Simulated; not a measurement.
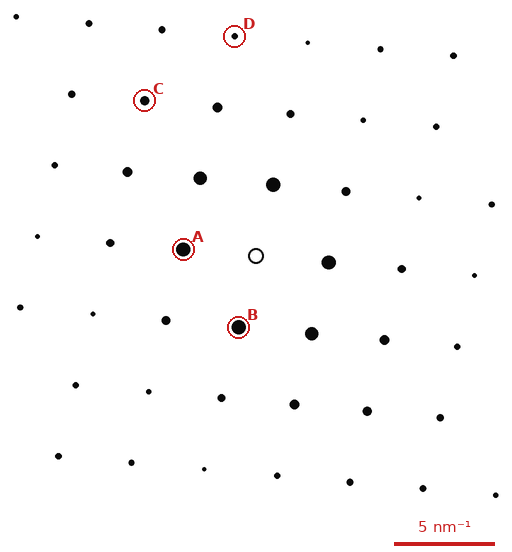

Simulated selected-area electron diffraction pattern (100 kV, kinematic approximation, thin crystal, B = 0.3 Å² for all atoms). The zone axis points towards the electron source and the pattern is seen from the source side.

ThSb, space group P-6m2 (No. 187), a = 4.174 Å, c = 4.143 Å (hexagonal axes). Structure: coordinates from a relaxation at fixed volume with DFT PBEsol, scalar-relativistic, plane waves, PAW; the starting structure was generated, so it need not be a known form of this composition.

| atom | site | symmetry | x | y | z |
| --- | --- | --- | --- | --- | --- |
| Th | 1a | -6m2 | 0.0000 | 0.0000 | 0.0000 |
| Sb | 1f | -6m2 | 0.6667 | 0.3333 | 0.5000 |

Spot A is indexed -1 1 1 and spot B 0 -1 1.

> Index the other marked spots.

C = 2A − 2B = -2 4 0 (d = 1.043 Å). D = A − 3B = -1 4 -2 (d = 0.902 Å).

> Which zone axis is this?

The cross product of A and B is parallel to [211]; every spot obeys hu + kv + lw = 0.

> What are the spacings of A and B and the angle between them?

d(A) = 2.724 Å, d(B) = 2.724 Å, and the angle is 81.5°.

Cost: the PBEsol fixed-volume relaxation behind this (2 atoms in its input) took 14 s on 4 threads (processor not recorded). The program was a development build.
